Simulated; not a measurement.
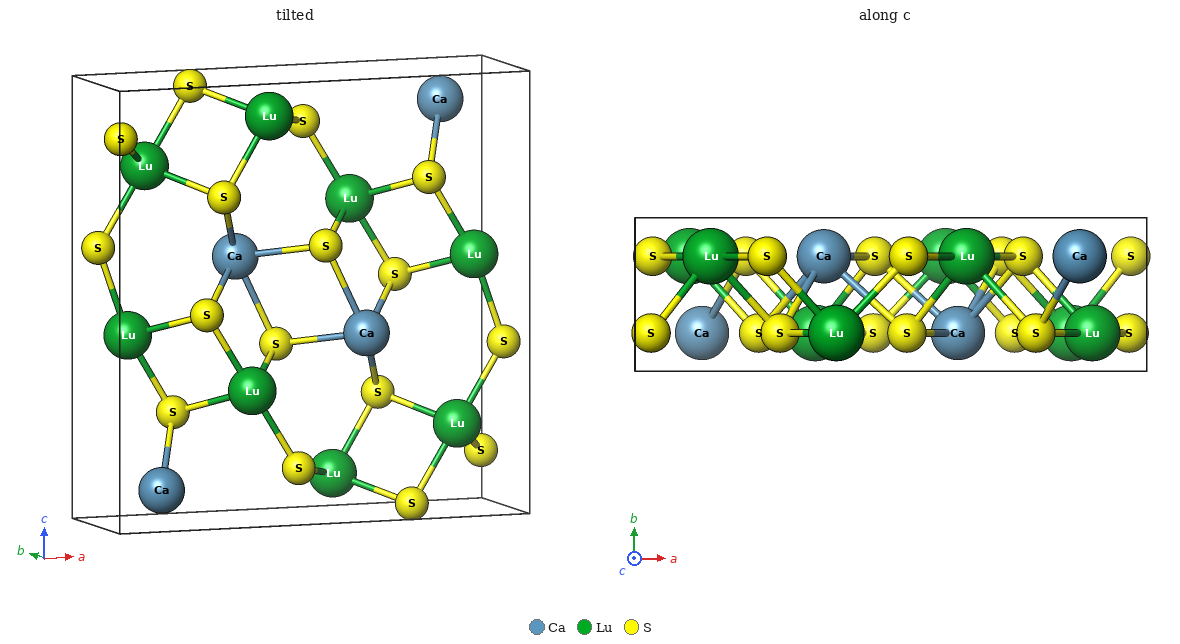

Crystal structure, ball-and-stick style, seen slightly off an axis and along the c axis. Thin lines show the conventional unit cell, with boundary atoms drawn in all their periodic places.

Caption:

- This is CaLu2S4.
- Space group Pnma (No. 62), lattice primitive orthorhombic.
- The cell has 28 atoms, namely 4 Ca, 8 Lu, 16 S.
- Each Ca has seven S. Each Lu atom is coordinated by six S in a distorted octahedral arrangement.
- Numbers of contacts at bonding distance: S 4 to 5 (mean 4.8).
- The bonds build a three-dimensional framework.

The cell started as a structure as deposited in the Crystallography Open Database. Earlier steps of the study may have refined or changed the cell and positions. An electronic-structure calculation with the program was run on it.

The run behind this (28 atoms in its input) took 71 s on 4 threads (processor not recorded). The command was `dft run input.yaml --threads 4 --pin off --max-ram 8192MiB --backend cpu --events-out ev --progress --plain --runs-dir out`. The program was a development build.
